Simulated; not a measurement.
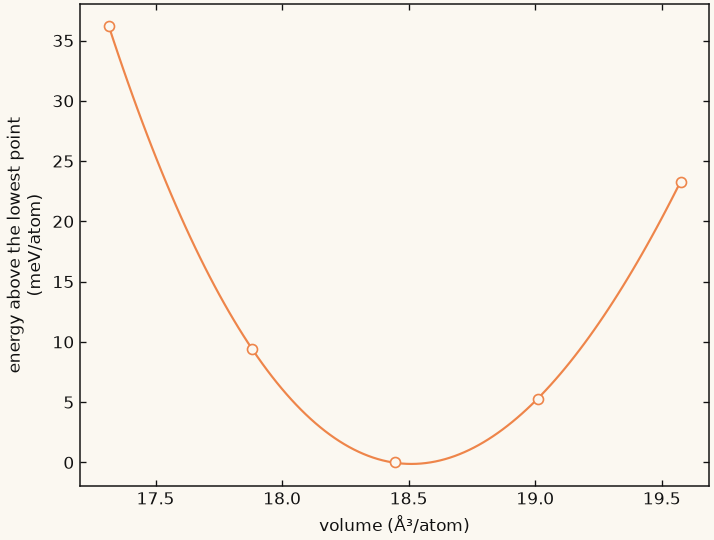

The figure shows the energy above the lowest point against volume.

Calculation (development build): equation of state of a cubic crystal from periodic Kohn-Sham density functional theory without spin, third-order Birch-Murnaghan fit to the free energies; pressure corrected for the finite basis. Level: HSE06.

Q: For which of these solids was it computed?
A. Ca, Fm-3m (No. 225)
B. LaN, Fm-3m (No. 225)
C. Os, Fm-3m (No. 225)

A: B, LaN: energy above the lowest point from 0.0 meV/atom to 36.2 meV/atom, V0 18.51 Å³/atom, B0 135 GPa. The others give: Os, energy above the lowest point from 0.0 meV/atom to 91.1 meV/atom, V0 13.91 Å³/atom, B0 443 GPa; Ca, energy above the lowest point from 0.0 meV/atom to 34.4 meV/atom, V0 43.62 Å³/atom, B0 16.5 GPa.

For Ca, limits of the calculation: modest k-mesh, values are not fully converged in k.

For LaN, limits of the calculation: coarse k-mesh, values are not converged in k.

For Os, limits of the calculation: coarse k-mesh, values are not converged in k; cubic model structure, not the ambient form.
